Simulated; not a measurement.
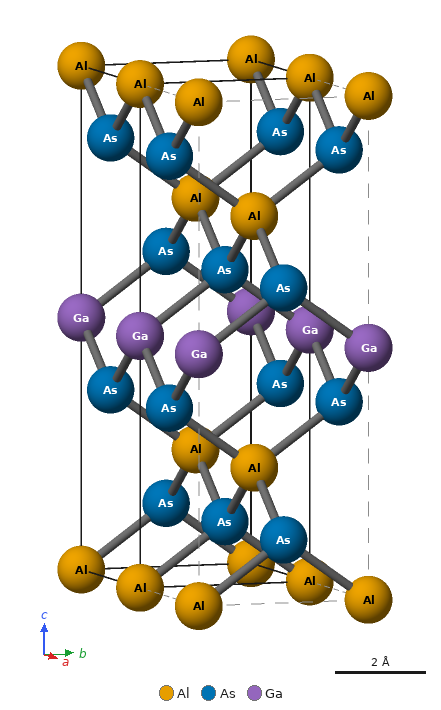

Crystal structure, ball-and-stick style, seen slightly off an axis. The solid frame is a single conventional unit cell within a 2×1×1 block.

Al$_{3}$GaAs$_{4}$, space group P-4m2 (No. 115), a = 4.02 Å, b = 4.02 Å, c = 11.33 Å, α = 90.00°, β = 90.00°, γ = 90.00°.

Computational set-up: difference of finished runs, DFT, HSE06, plane waves, PAW, plane waves to 420 eV.

What is the band gap, if any?

A semiconductor at this level, with a gap of 2.07 eV.

The structure comes from a structure type filled with these elements by a generator (whether the compound takes this form wasn't checked). Earlier steps of the study, as a rule a relaxation of our own, may have changed the cell and positions, so they can lie some per cent off the listed ones. A calculation with the program used it as input.
